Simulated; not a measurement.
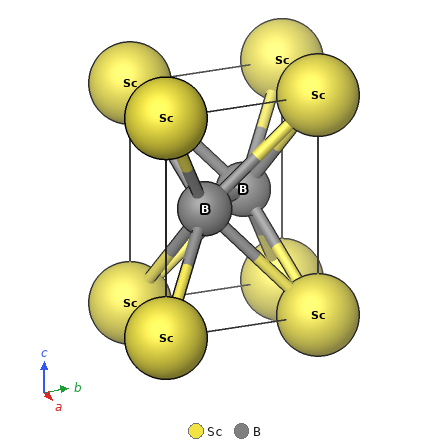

System: ScB₂, space group P6/mmm (No. 191) (cell built by us, not taken from a database). The picture shows the cell.

Starting cell:
```yaml
crystal:
  lattice:
    - [3.14372, 0.00000, 0.00000]
    - [-1.57186, 2.72254, 0.00000]
    - [0.00000, 0.00000, 3.52028]
  atoms:
    - { symbol: Sc, position: [0.00000, 0.00000, 0.00000] }
    - { symbol: B, position: [0.33333, 0.66667, 0.50000] }
    - { symbol: B, position: [0.66667, 0.33333, 0.50000] }
```

Calculation: plane-wave density functional theory, PAW datasets, Methfessel-Paxton smearing 0.2 eV: Eliashberg function alpha2F from a displaced supercell, averaged over each step of the axis. Level: PBE, no spin polarisation.

PAW set soft_2; wave cutoff 420 eV; k mesh 12×12×10; supercell (2, 2, 2); fine mesh 24×24×20.

Describe the result: the Eliashberg function α²F against phonon energy.

The strongest peak lies near 68 meV, with others near 38, 59 and 72 meV; the spectrum ends near 98 meV.

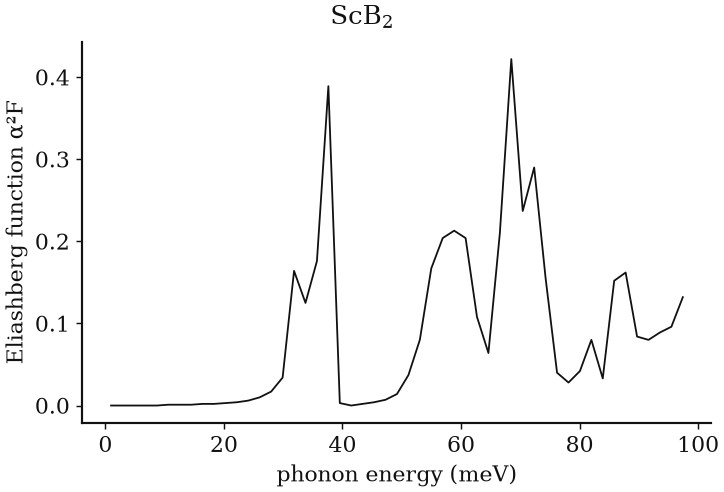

Caveats: not converged in the fine mesh; small supercell, couplings not converged in it.

Time and hardware: the PBE phonon run behind this took 87 s of wall time on 8 threads of Arm Neoverse V1, with a peak memory of 2.3 GiB. Command: `dft run input.yaml --threads 8 --pin off --max-ram 15360MiB --backend cpu --events-out ev --progress --plain --runs-dir out`. The host was shared with other jobs. The program was a development build.
